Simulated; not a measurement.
## Electronic structure of BaTiO3 in real space

```
CELL_PARAMETERS angstrom
3.99410 0.00000 0.00000
0.00000 3.99410 0.00000
0.00000 0.00000 3.99410
ATOMIC_POSITIONS crystal
Ba 0.00000 0.00000 0.00000
Ti 0.50000 0.50000 0.50000
O 0.50000 0.50000 0.00000
O 0.50000 0.00000 0.50000
O 0.00000 0.50000 0.50000
```

Space group Pm-3m; started from the cubic perovskite prototype, which need not be the ambient phase; computed pressure about 3 GPa in this cell; computed without spin polarisation.

The calculation used an electronic-structure code, DFT, PBE, plane waves, PAW.

Core electrons are frozen (PAW), and the valence fields are smoothed inside the atomic spheres.

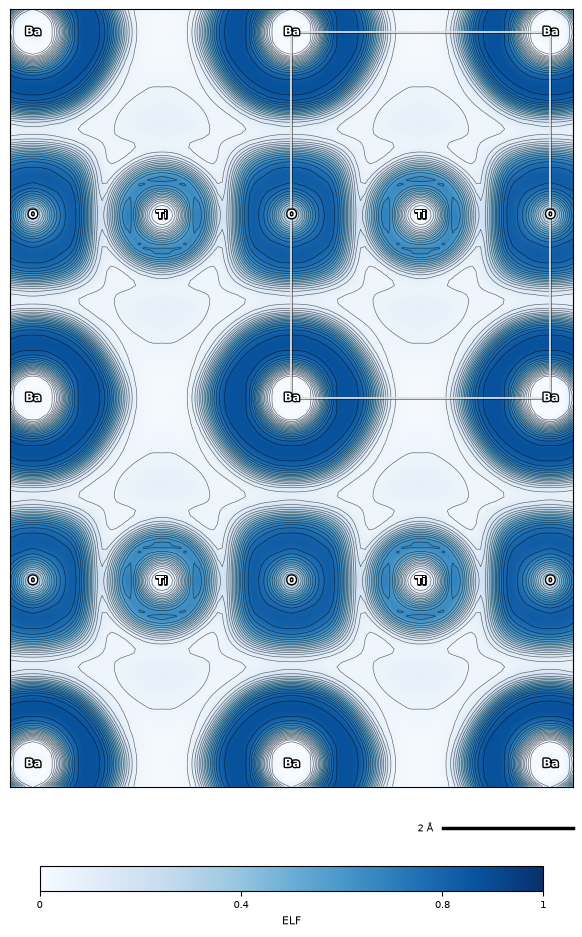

Figure 1. ELF on the (101̄) plane of the conventional cell.

Describe what can be read from this map.

The plane passes through Ba, Ti and O nuclei. Ti–O (2.00 Å): the ELF peaks at about 0.85 in the valence shell of O, 0.6 Å from its nucleus, and is about 0.20 at the midpoint (no localised pair shows between them). Ba–O (2.82 Å): the ELF is about 0.10 at the midpoint (an ionic contact with no shared pair). The features right at Ba and Ti lie inside the PAW spheres, where the map follows smoothed inner orbitals and isn't to be read closely.

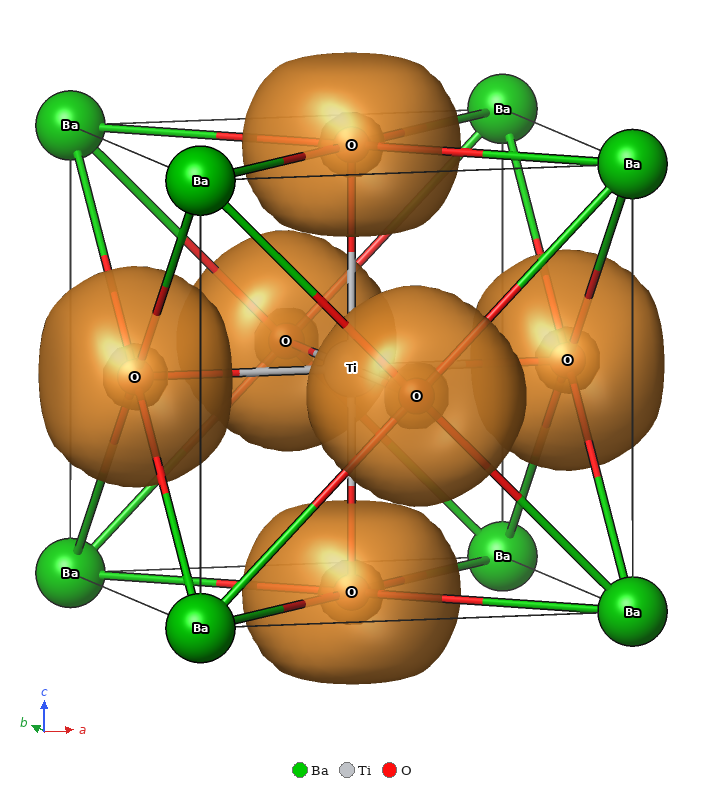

Figure 2. Isosurface of the ELF at 0.6 (orange), seen slightly off an axis. Only the valence region is drawn (cores and ρ < 0.01 e/Å³ removed). Sticks mark near contacts.

What do the ELF domains correspond to?

At this value the surface marks out three regions wrapped around O (the valence shell of each), counted in one cell of 5 atoms. Any copies at cell faces, edges or corners count once.

Does the calculation give a band gap?

It is gapped, with a Kohn–Sham gap of 1.8 eV at the computed k-points, an upper bound to the gap of this method.

The PBE single point behind this (5 atoms in its input) took 1.4 s (wall time) on 2 threads of AMD EPYC 7R13 (Zen 3), with a peak memory of 0.5 GiB. The command was `dft run input.yaml --threads 2 --pin off --max-ram 29491MiB --backend cpu --events-out ev --progress --plain --runs-dir out`. The host was shared with other jobs. The program was a development build.
